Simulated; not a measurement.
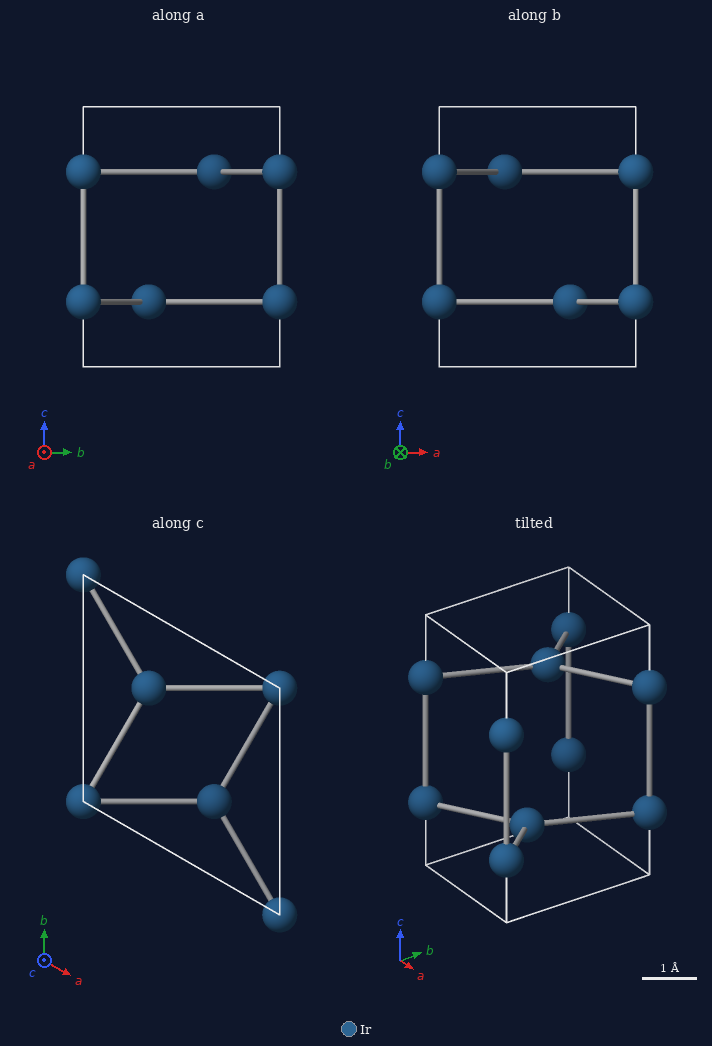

Crystal structure, ball-and-stick style, seen along the a axis, along the b axis, along the c axis and slightly off an axis. The edges of the conventional unit cell are marked.

Lattice parameters: a = 4.238 Å, b = 4.238 Å, c = 4.859 Å, α = 90.00°, β = 90.00°, γ = 120.00°.

> Set out the cell and atoms as a table of Wyckoff sites.

Space group P6_3/mmc (No. 194).
| atom | site | x | y | z |
| --- | --- | --- | --- | --- |
| Ir | 2b | 0.0000 | 0.0000 | 0.2500 |
| Ir | 2d | 0.3333 | 0.6667 | 0.7500 |

The structure comes from a textbook structure type filled with this element (whether it is the usual form wasn't checked). The final geometry of a relaxation with DFT r2SCAN, scalar-relativistic, plane waves, PAW is shown.

The r2SCAN cell relaxation behind this (4 atoms in its input) took 3.3 min of wall time on one thread (processor not recorded). The program was a development build.
